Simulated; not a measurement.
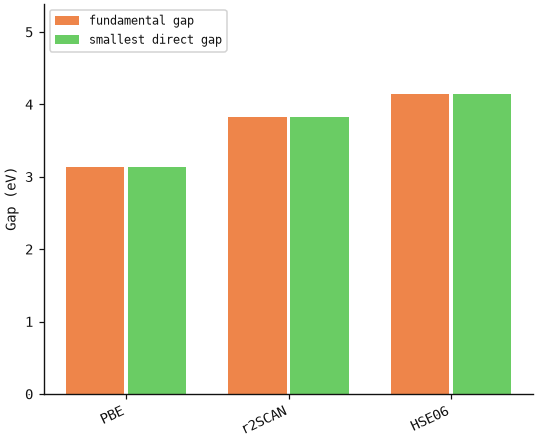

Gaps of MgS, space group P6_3/mmc, 4 atoms in the cell, h-MgO (five-fold) type, epitaxial (xy) strain −4.9%, at several levels of theory on one cell (plane waves and PAW; edges over the mesh and the special points).

Question: How does the gap depend on the level, and does its kind change?

Answer: In rising order: PBE 3.14 eV, r2SCAN 3.82 eV and HSE06 4.15 eV. It is direct at every level.

Timing: 3 timed runs behind this (inputs of 4 atoms) took 4.1 to 83 s of wall time each, on 4 threads (processor not recorded). The program was a development build.
